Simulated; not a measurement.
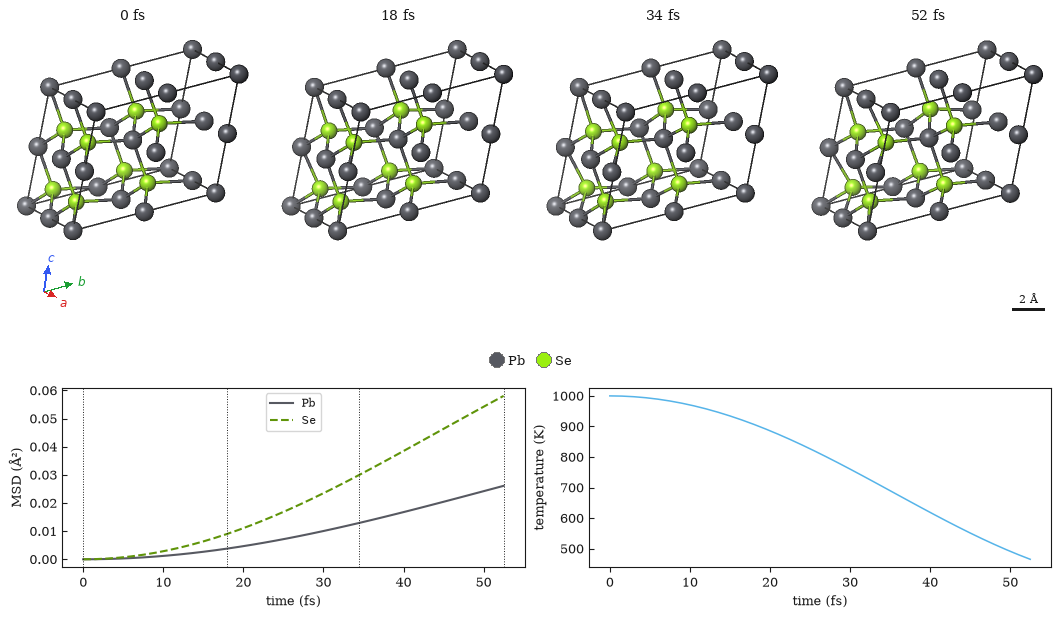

A Born-Oppenheimer molecular dynamics run of a 16-atom cell of PbSe (built on the zincblende type), of which 52 fs are on record. Frames and the history of the run. A ball-and-stick model of the reduced simulation cell, seen slightly off an axis. Bonds to atoms that aren't drawn are left out. Lengths and directions refer to the drawn axes.

Method: DFT, PBE, plane waves, PAW. Settings: plane-wave cutoff 420 eV; k-point mesh 2 × 2 × 2; Fermi-Dirac smearing 0.086 eV; Nosé-Hoover thermostat (NVT); set temperature 1000 K; time step 1.5 fs.

Describe the run.

Answer. In the second half of the run the atoms are, in the root-mean-square, this far from where they began (common drift taken out): Se 0.20 Å, Pb 0.13 Å. The run lasts only 52 fs, too short to tell vibration from diffusion. Over the second half the temperature averages 626 K (spread ±105 K). That is still far from the set 1000 K: the thermostat hasn't settled it within this run. The temperature is still falling (888 K in the second quarter, 535 K in the last), so the run isn't equilibrated. The potential energy is still drifting at the end, so the run hasn't reached equilibrium. The potential energy in the second half lies on average 46.5 meV per atom above the first frame. The conserved quantity stays between −6.3e−05 and 0.018 meV per atom of its start. A straight-line fit has a slope that amounts to +0.019 meV per atom over 52 fs (under 0.1 % of the mean kinetic energy), its mean offset in the second half is under 0.1 %, and the ripple about the line is under 0.1 % of the kinetic energy's fluctuation. With a drift under 2 % and a ripple under 7 %, the integration is accurate. The run was cut off by its time limit after 35 steps.

The PBE dynamics run behind this (16 atoms in its input) was stopped at its time limit after 7.6 min of wall time on 4 threads of Intel Xeon at 2.5 GHz (Skylake/Cascade Lake), with a peak memory of 2.6 GiB. The command was `dft run input.yaml --threads 4 --pin off --max-ram 3686MiB --backend cpu --events-out ev --progress --plain --runs-dir out`. The host was shared, and the program was a development build.
